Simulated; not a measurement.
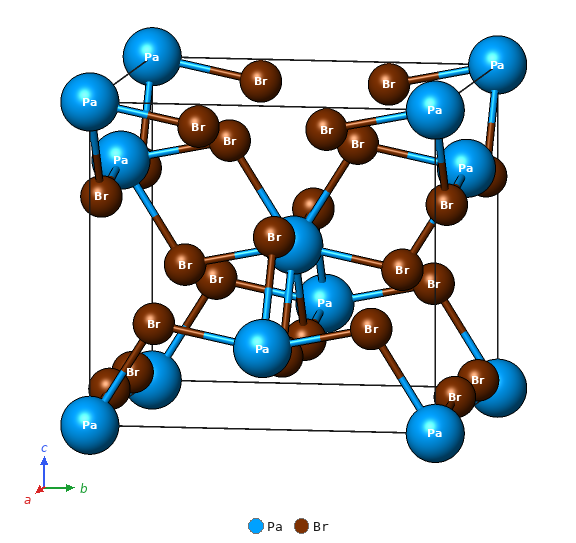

The image is a ball-and-stick drawing of a crystal, viewed slightly off an axis. The conventional unit cell is drawn as a box.

Size of the cell: a = 8.79 Å, b = 8.79 Å, c = 8.17 Å, α = 90.00°, β = 90.00°, γ = 90.00°.

The bonds drawn are Br–Pa up to 3.55 Å (cut-off distances).

The composition is PaBr4.

**To which lattice type does it belong?**

Body-centred tetragonal.

**Space group?**

I4_1/amd (No. 141), with Pa on 4a and Br on 16h.

**What surrounds each Pa atom?**

Eight Br at about 2.8 to 3.1 Å.

**How many neighbours does Br have, and of what kind?**

Two Pa in a bent arrangement at about 2.8 to 3.1 Å.

**Describe the bonded network.**

The bonds build a three-dimensional framework.

Origin of the cell: a structure type known for this compound. It was relaxed with the program, DFT PBEsol, scalar-relativistic, plane waves, PAW under a constraint or pressure on the cell, so some stress remains.

The PBEsol fixed-volume relaxation behind this (10 atoms in its input) took 20 s (wall time) on 8 threads of Arm Neoverse V2, with a peak memory of 1.4 GiB. The host was shared, and the program was a development build.
